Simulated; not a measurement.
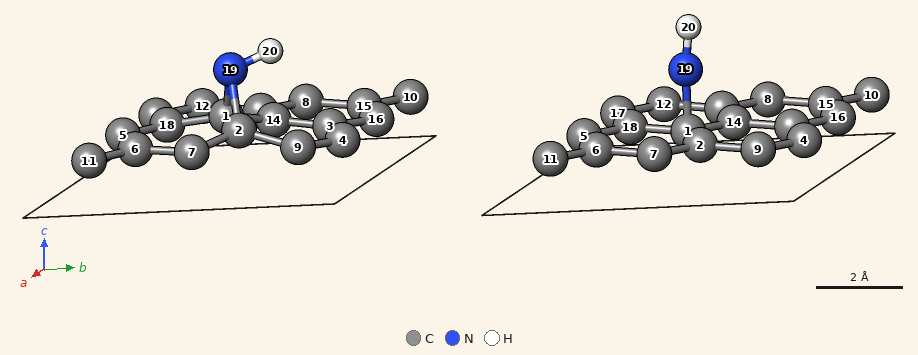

Two geometries of a slab of composition HC$_{18}$N, drawn at one scale. One is the start of a relaxation, the other its converged end. The picture is a ball-and-stick view of the cell of the calculation, outlined in the plane, without the vacuum (origin shifted), seen slightly off an axis.

Computed with an electronic-structure code, DFT PBE, scalar-relativistic, plane waves, PAW. Set-up: plane-wave cutoff 420 eV; k-point mesh 2 × 2 × 1; occupations gaussian; smearing width 0.05 eV; no spin polarisation; atoms relaxed in a fixed cell; force threshold 0.03 eV/Å; at most 60 steps.

Q: Which of the two is the end point?

A: The left one is the relaxed one. It is NH on graphene monolayer, set down by a guess. The run was meant to prepare an end point of a later path (molecule hop) calculation, from a guessed geometry; whether the relaxed structure still is that end point isn't judged here. The largest move relative to the structure's centre is that of the H atom, 1.13 Å at 64° to the normal (−c side). Largest moves by element: H 1.13 Å, N 0.63 Å, C 0.36 Å. The lattice vectors keep their values. Among the contacts that change: C–N 2.041 → 1.493 Å, C–N 2.032 → 2.464 Å, C–C 1.424 → 1.517 Å, C–C 1.424 → 1.465 Å. New near contacts form: C–N (2.04 → 1.49 Å). Among the angles between lasting bonds that change: C–N–H 173.5° → 107.6°, C–C–N 88.8° → 59.5°, C–C–N 88.4° → 112.6°. After 14 geometry steps the energy has fallen by 3.393 eV per cell of the calculation. Largest force component: 2.9 eV/Å at the start, 0.011 eV/Å at the end.

Limits of the set-up: the periodic images lie only 7.4 Å apart, so the values are limited by the cell's size.

Time and hardware: the PBE relaxation behind this (20 atoms in its input) took 54 s of wall time on one thread of Intel Xeon Platinum 8488C (Sapphire Rapids), with a peak memory of 0.71 GiB. The command was `dft run input.yaml --threads 1 --pin off --max-ram 3072MiB --backend cpu --events-out ev --progress --plain --runs-dir out`. The host was shared with other jobs. The program was a development build.
